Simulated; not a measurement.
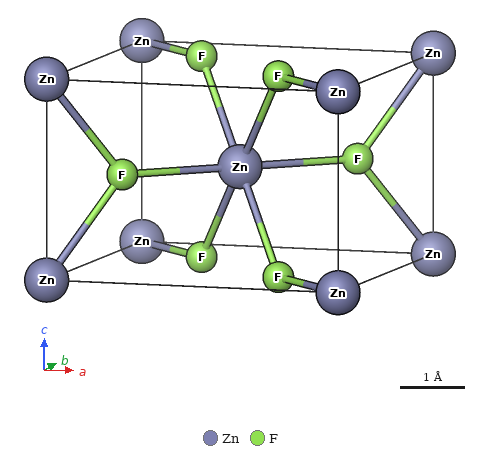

Normal modes of solid ZnF₂ (a generated structure), at the zone centre. Style: ball-and-stick. Shown: the cell of the calculation, slightly off an axis.

Level of theory: DFT PBE, scalar-relativistic, plane waves, PAW. Set-up: plane-wave cutoff 420 eV; k-point mesh 6 × 6 × 8; occupations fixed; no spin polarisation.

Frequencies are those without the non-analytic (LO–TO) term.

List the optical modes.

The calculation's cell holds 6 atoms, so there are 15 optical modes, in 11 levels. The optical modes span B₁g + 2B₁u + 3E_u + E_g + A₂g + A₂u + A₁g + B₂g. No level is unstable.

```tsv
level	symmetry	frequency (cm⁻¹)	activity
1	B₁g	72	Raman-active
2	B₁u	114	silent
3	E_u	160	infrared-active
4	E_g	221	Raman-active
5	E_u	225	infrared-active
6	A₂g	239	silent
7	A₂u	272	infrared-active
8	A₁g	306	Raman-active
9	B₁u	331	silent
10	E_u	345	infrared-active
11	B₂g	480	Raman-active
```

The displacement patterns (one member of each degenerate set), 6 of the levels:

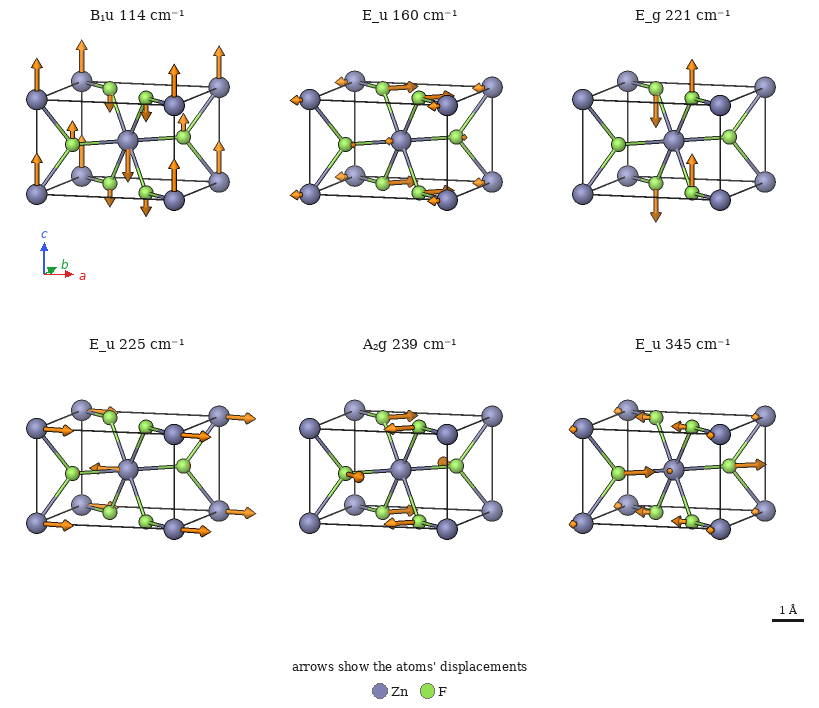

Timing: the PBE phonon run behind this took 25 min on one thread of Intel Xeon at 2.5 GHz (Skylake/Cascade Lake), with a peak memory of 1.6 GiB. The command was `dft run input.yaml --threads 1 --pin off --max-ram 2560MiB --backend cpu --events-out ev --progress --plain --runs-dir out`. The host was shared, so the time is rough. The program was a development build.
